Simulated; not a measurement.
This input was run:

```
crystal:
  lattice:
    - [-0.000684, 4.105011, 0.019645]
    - [4.02639, -0.000684, -0.040395]
    - [2.061358, 2.028575, -4.930824]
  atoms:
    - { symbol: Si, position: [0.38161, 0.373055, 0.24231] }
    - { symbol: Si, position: [0.627723, 0.626244, 0.738354] }
    - { symbol: Ir, position: [0.775996, 0.256565, 0.489575] }
    - { symbol: Ir, position: [0.23823, 0.775988, 0.483273] }
    - { symbol: Ho, position: [0.988653, 0.990829, 0.022823] }
kpoints:
  mp_grid: { grid: [5, 5, 4], shift: [0.0, 0.5, 0.5] }
magnetization:
  spin_polarized: false
scf:
  occupations: { method: fermi_dirac }
  lower_state_search: "off"
  max_iter: 200
hamiltonian:
  pseudopotentials: { kind: paw }
  xc: r2scan
  hubbard:
    projectors: all-electron-ortho-atomic
    sites: [{ species: Ho, l: f, u: 6.36, j: 0.47 }]
basis:
  ecutwfc: 500
  fft_grid_basis: typed
output:
  forces: true
  stress: true
  eigenvalues: true
  bader: true
  populations: true
  elf: true
  write_potential: true
  volumetric_format: npy
  dos:
    e_range: [-12, 8]
    de: 0.05
    projected: { site_lists: { Ho: [Ho], Ir: [Ir], Si: [Si] } }
checkpoint:
  read: saved_state
```

Predict the main features of the density of states.

It is a metal. The density of states at the Fermi level isn't well fixed here: it changes fast, and within 0.3 eV it runs from 2.1 to 5.2 per eV and cell. By projected weight, the states within 0.3 eV of the Fermi level are Ho 4f (50 %), Ho 5d (20 %) and Ir 5d (20 %). Over the range shown, the centre of the Ho 4f weight lies 3.8 eV below the Fermi level, and about 75 % of the shell is filled.

The open f shell carries no moment in this run, so this isn't likely the ground state. This magnetic state lies 1252 meV an atom above the lowest one found. The atoms aren't at rest in this cell (largest force 3.5 eV/Å), so the relaxed material can differ. The cell is at 6 GPa in this functional. Spin-orbit coupling is left out, which matters for Ir and Ho.

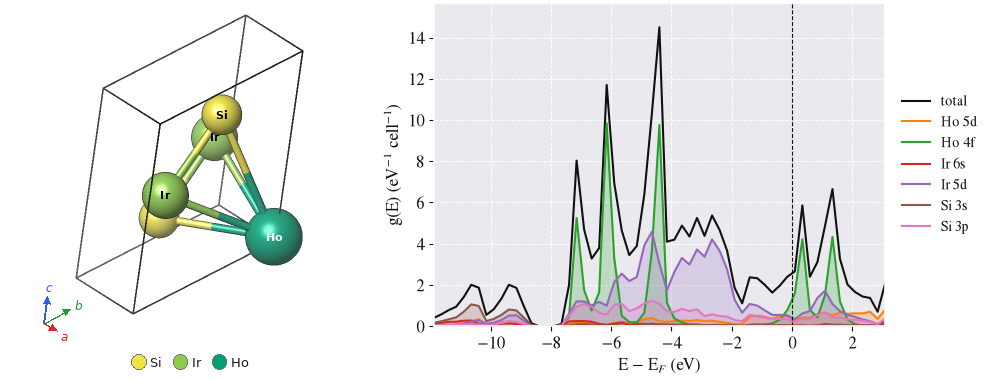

Density of states, beside the structure. Energies are counted from the Fermi level. The partial curves are projected on Löwdin-orthogonalised atomic shells.

Simulated data, not a measurement (program: the program).

The run behind this (5 atoms in its input) took 11 min of wall time on one thread (processor not recorded). The program was a development build.
